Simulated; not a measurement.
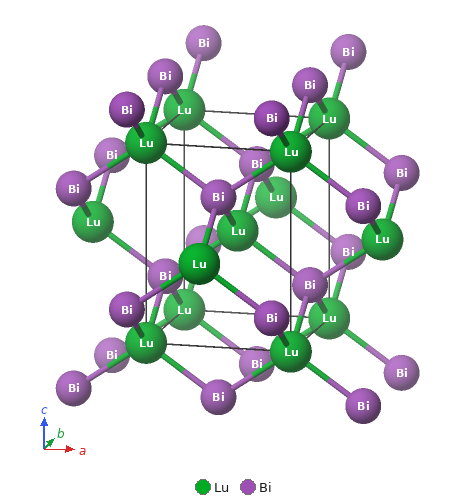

Drawn in the ball-and-stick manner and seen slightly off an axis. Atoms at the boundary of the conventional unit cell (the box) are drawn once for each face, edge or corner they touch. Atoms of adjacent cells appear where they bond to atoms in the box.

LuBi, space group I-4m2 (No. 119), a = 5.050 Å, b = 5.050 Å, c = 6.925 Å, α = 90.00°, β = 90.00°, γ = 90.00°. Origin of the cell: a structure type filled with these elements by a generator (whether the compound takes this form wasn't checked). The cell was then strained or its atoms displaced on purpose. The program was used for an electronic-structure calculation on it.

This one geometry was computed with an electronic-structure code (DFT, plane waves, PAW) at three levels of theory: PBE, HSE06 and r2SCAN. It was relaxed with r2SCAN and then strained.

How does the band gap change with the level of theory?

PBE: a gap of 1.49 eV, direct; r2SCAN: a gap of 1.79 eV, direct; HSE06: a gap of 2.12 eV, direct.

Collect the results in a table.

| level | cutoff (eV) | k-mesh of the run's cell | gap (eV) | pressure (GPa) |
| --- | --- | --- | --- | --- |
| PBE | 420 | 6×6×6 | 1.49 | -1.2 |
| HSE06 | 420 | 4×4×4 | 2.12 | -1.6 |
| r2SCAN | 500 | 6×6×6 | 1.79 | -2.1 |

Gaps are taken on the k-mesh, the band path or extra points of each run.

Wall time of the runs with 2 atoms in the input: PBE single point, 2.9 s; r2SCAN single point, 5.9 s; HSE06 single point, 38 s. They ran on 4 threads (processor not recorded). Each time covers all that its run computed. The program was a development build.
